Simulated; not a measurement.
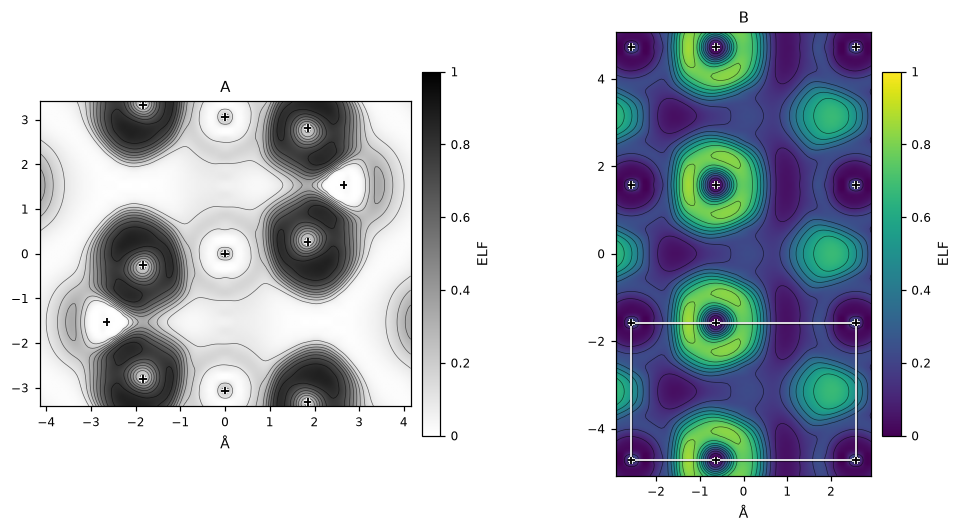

The electron localisation function of 2 systems, each on a plane through atoms (crosses mark nuclei in the plane).

Theory: DFT LDA, scalar-relativistic, plane waves, PAW.

System 1: GaPO₄, the (100) plane of the conventional cell. Space group Cmcm; a generated structure, not necessarily the stable one.

```
Ga P O
1.0
     5.14911    0.00000    0.00000
     0.00000    7.60004    0.00000
     0.00000    0.00000    6.12975
Ga P O
4 4 16
Direct
  0.00000 0.00000 0.00000
  0.50000 0.50000 0.00000
  0.00000 0.00000 0.50000
  0.50000 0.50000 0.50000
  0.00000 0.34898 0.25000
  0.50000 0.84898 0.25000
  0.50000 0.15102 0.75000
  0.00000 0.65102 0.75000
  0.00000 0.24251 0.04228
  0.50000 0.74251 0.04228
  0.50000 0.25749 0.54228
  0.00000 0.75749 0.54228
  0.00000 0.24251 0.45772
  0.50000 0.74251 0.45772
  0.50000 0.25749 0.95772
  0.00000 0.75749 0.95772
  0.24644 0.46993 0.25000
  0.74644 0.96993 0.25000
  0.25356 0.03007 0.75000
  0.75356 0.53007 0.75000
  0.75356 0.46993 0.25000
  0.25356 0.96993 0.25000
  0.74644 0.03007 0.75000
  0.24644 0.53007 0.75000
```

System 2: GaN, the (11̄0) plane of the conventional cell. Space group P6₃mc; a generated structure, not necessarily the stable one.

```cif
data_structure
_symmetry_space_group_name_H-M 'P 1'
_symmetry_Int_Tables_number 1
_cell_length_a 3.1517
_cell_length_b 3.1517
_cell_length_c 5.1382
_cell_angle_alpha 90.000
_cell_angle_beta 90.000
_cell_angle_gamma 120.000
_cell_volume 44.20
loop_
_atom_site_label
_atom_site_type_symbol
_atom_site_fract_x
_atom_site_fract_y
_atom_site_fract_z
_atom_site_occupancy
Ga1 Ga 0.33333 0.66667 0.00020 1
Ga2 Ga 0.66667 0.33333 0.50020 1
N1 N 0.33333 0.66667 0.37660 1
N2 N 0.66667 0.33333 0.87660 1
```

Match each panel to its system.

Panel A is system 1, GaPO₄: the plane holds Ga, P and O. P–O (1.51 Å): the ELF peaks at about 0.85 between the atoms (a polar covalent bond). Panel B is system 2, GaN: the plane holds Ga and N. Ga–N (1.93 Å): the ELF peaks at about 0.85 in the valence shell of N, 0.7 Å from its nucleus, and is about 0.50 at the midpoint.

Cost: of two timed runs behind this (LDA cell relaxation; inputs of 4 to 12 atoms), the shorter took 23 s of wall time and the longer 54 s, on 4 to 8 threads of Arm Neoverse N1. Launch command of the longer: `dft run input.yaml --threads 8 --pin off --max-ram 16384MiB --backend cpu --events-out ev --progress --plain --runs-dir out`. The hosts were shared, so the times are rough. The program was a development build.
